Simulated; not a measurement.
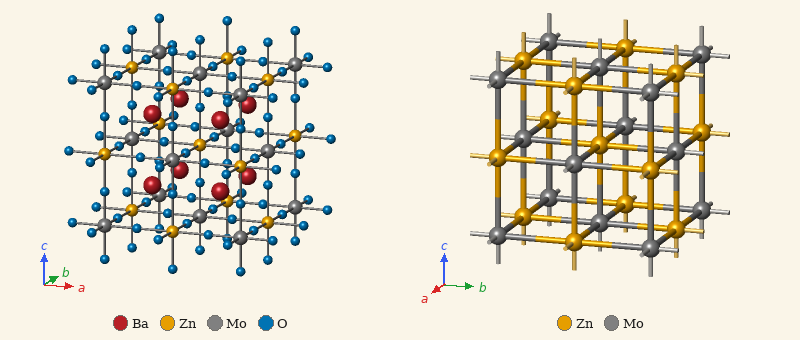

Left: the structure. Right: its underlying net. Nodes are coloured by element. Edges to nodes outside the piece are drawn as stubs.

The compound is Ba2ZnMoO6 (space group Fm-3m, No. 225), taken as the geometry relaxed with DFT, PAW plane waves, r2scan+U; the starting structure was generated, so it need not be a known form of this composition.

Bonds are taken as Mo–O below 2.2 Å and O–Zn below 2.4 Å; Ba is left out of the net, as the electropositive filling of the structure. The graph is simplified in the usual way: terminal and isolated atoms are pruned, two-connected atoms become edges.

The result is a uninodal 6-connected, three-periodic net: Zn and Mo are 6-connected nodes. O becomes part of the edges. It is the pcu net, known from NaCl, ReO3 and the B-X framework of perovskite. It is a single net, without interpenetration.

| node | links | point symbol | coordination sequence |
| --- | --- | --- | --- |
| Zn and Mo | 6 | 4¹²·6³ | 6 18 38 66 102 146 198 258 326 402 |

Time and hardware: the run behind this (10 atoms in its input) took 1.7 min (wall time) on 2 threads of Arm Neoverse V1. Command: `dft run input.yaml --threads 2 --pin off --max-ram 3584MiB --backend cpu --events-out ev --progress --plain --runs-dir out`. The host was shared with other jobs. The program was a development build.
